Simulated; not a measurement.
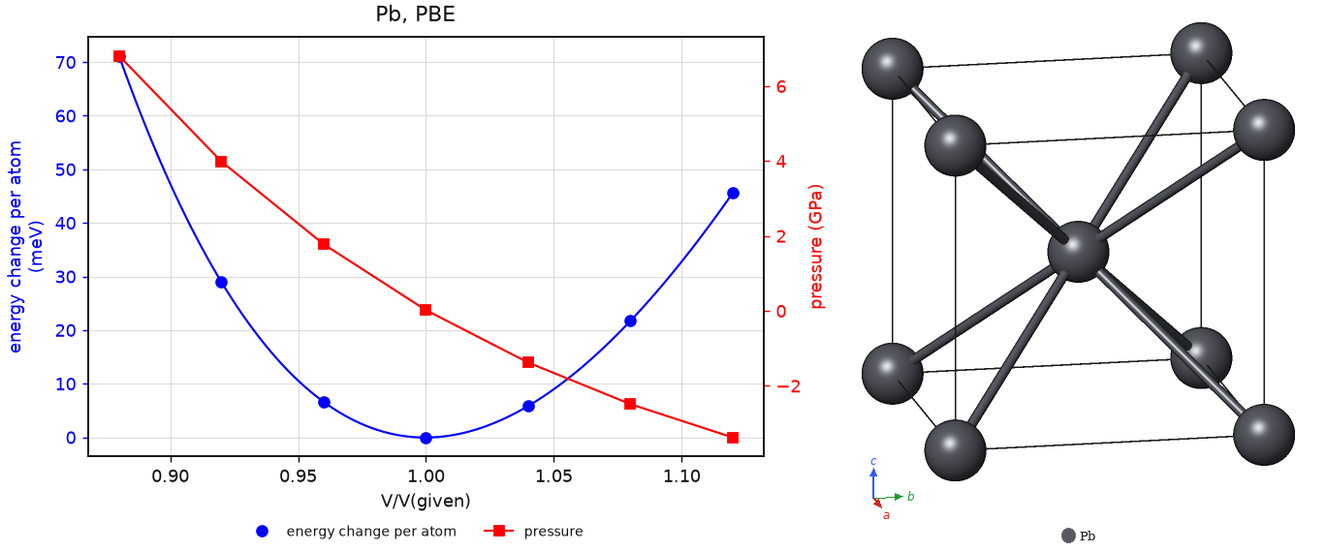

The figure shows the energy change per atom and pressure against V/V(given) for Pb, space group Im-3m (No. 229). The conventional cell is drawn beside the plot.

Cell as given: a = 3.460 Å, b = 3.460 Å, c = 3.460 Å, α = 109.47°, β = 109.47°, γ = 109.47°; 1 atom.

Method: plane-wave DFT, scalar-relativistic PAW made under PBE with cores redone for the functional, no dispersion; the given relaxed cell is scaled uniformly, energy at zero smearing counts from the unscaled cell, pressure at the given Fermi-Dirac smearing is positive in compression. Level: PBE, no spin polarisation.

wave cutoff 420 eV; smearing width 0.1 eV; k mesh 13×13×13.

V(given) is 31.90 Å³/atom.

Question: Give the fitted equation-of-state parameters.

Answer: A third-order Birch–Murnaghan fit gives V0 = 31.89 Å³/atom, B0 = 39.2 GPa and B′ = 4.7.

Question: How does the pressure vary with V/V(given)?

Answer: It falls from 6.81 GPa at V/V(given) 0.88 to −3.38 GPa at 1.12, and changes sign near 1.00.

The computed values:

```csv
V/V(given),energy change per atom (meV),pressure (GPa)
0.88,71.17,6.81
0.92,28.94,3.99
0.96,6.63,1.78
1.00,0.00,0.02
1.04,5.84,-1.38
1.08,21.70,-2.49
1.12,45.62,-3.38
```

Time and hardware: 7 timed runs behind this (PBE equation of state) took 3 to 4.5 s of wall time each (median 3.6 s), on one thread of Intel Xeon Platinum 8259CL (Skylake/Cascade Lake). Launch command: `dft run input.yaml --threads 1 --pin off --max-ram 3584MiB --backend cpu --events-out ev --progress --plain --runs-dir out`. The hosts were shared with other jobs. The program was a development build.
